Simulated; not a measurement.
System: CaF₂, space group Fm-3m (No. 225) (cell built by us, not taken from a database).

Starting cell:
```
CELL_PARAMETERS angstrom
0.00000 2.71041 2.71041
2.71041 0.00000 2.71041
2.71041 2.71041 0.00000
ATOMIC_POSITIONS crystal
Ca 0.00000 0.00000 0.00000
F 0.25000 0.25000 0.25000
F 0.75000 0.75000 0.75000
```

How it was computed, with an electronic-structure code: Born effective charges by linear response at the zone centre, in units of the proton charge, Cartesian axes of the given cell; DFT, PBEsol, plane waves, PAW. Level: PBEsol, no spin polarisation.

- periodic directions: 3
- potentials: PAW
- wave cutoff: 420 eV
- k mesh: 6×6×6

Describe the result: the mean Born effective charge of each atom. The cases: Ca; F 1; F 2.

The largest in size is that of Ca, 2.38 e, and the charges add up to 0.00 e. The charges are isotropic.

```tsv
atom	mean Born effective charge (e)
Ca	2.375
F 1	-1.188
F 2	-1.188
```

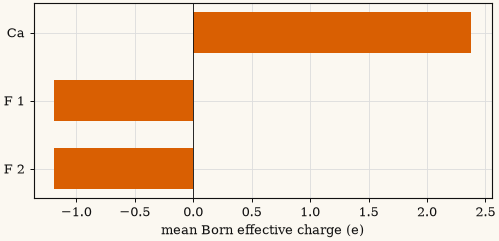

Timing: the PBEsol phonon run behind this took 4.5 s of wall time on 4 threads of Arm Neoverse V1, with a peak memory of 0.43 GiB. The host was shared with other jobs. The program was a development build.
